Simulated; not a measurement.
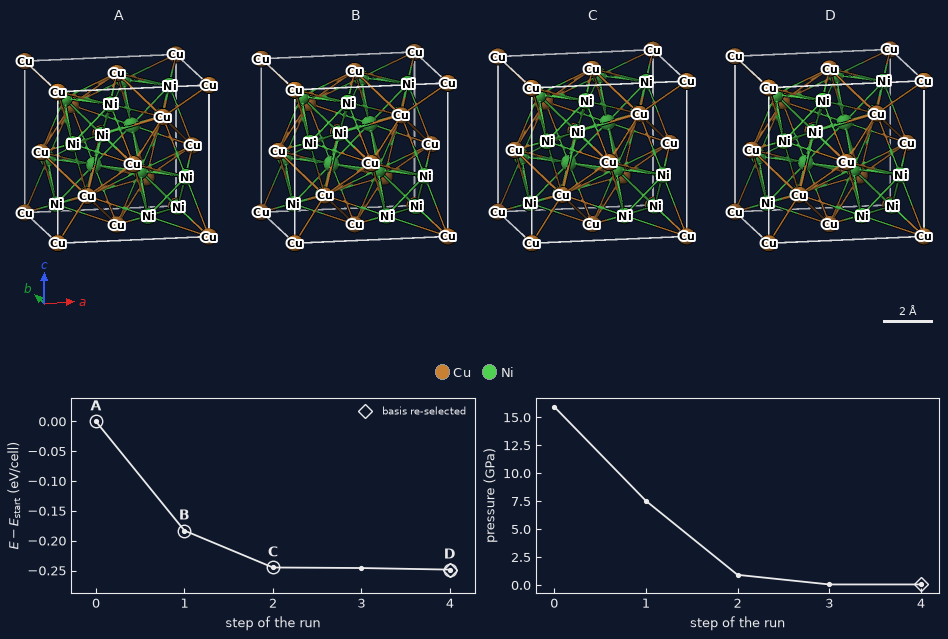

Frames of a relaxation of a crystal of CuNi$_{2}$ (built on the cubic Laves (C15)_227 type) (coarse preliminary run), marked on the history of the run. A ball-and-stick model of the conventional cell (4 times the calculation's cell), seen slightly off an axis. Lengths and directions refer to the drawn axes.

Case: cubic Laves (C15) type (Fd-3m, No. 227).

The calculation used DFT PBE, scalar-relativistic, plane waves, PAW. (plane-wave cutoff 420 eV; k-point mesh 6 × 6 × 6; occupations gaussian; smearing width 0.1 eV; no spin polarisation; cell and atoms relaxed; force threshold 0.04 eV/Å; at most 70 steps)

### Describe the path.

No atom moves by more than 0.005 Å relative to the cell. The volume changes by +8.2 %, with a = b = c 6.383 → 6.554 Å (+2.7 %). Among the contacts that change: Cu–Cu 2.764 → 2.838 Å, Cu–Ni 2.646 → 2.717 Å, Ni–Ni 2.257 → 2.317 Å. The space group stays Fd-3m (No. 227). The energy falls by 0.248 eV per cell of the calculation in 3 accepted moves (4 points after the start). All forces vanish by symmetry, so only the cell relaxes. Pressure: 15.96 GPa at the start and 0.06 GPa at the end. At 1 point the geometry stayed and the basis and grid were re-selected for the new cell (energy shift of 2.7 meV per cell of the calculation at most each time). Energy changes below include the shifts from bases selected anew. From step 0 to 1: volume +3.9 %, energy −0.183 eV per cell of the calculation. From step 1 to 2: volume +3.6 %, energy −61.9 meV per cell of the calculation. From step 2 to 4: volume +0.5 %, energy −3.6 meV per cell of the calculation.

Run time: the PBE cell relaxation behind this (6 atoms in its input) needed 43 s of wall time on one thread of Arm Neoverse N1, with a peak memory of 0.38 GiB. Launch command: `dft run input.yaml --threads 1 --pin off --max-ram 2560MiB --backend cpu --events-out ev --progress --plain --runs-dir out`. The host was shared with other jobs. The program was a development build.
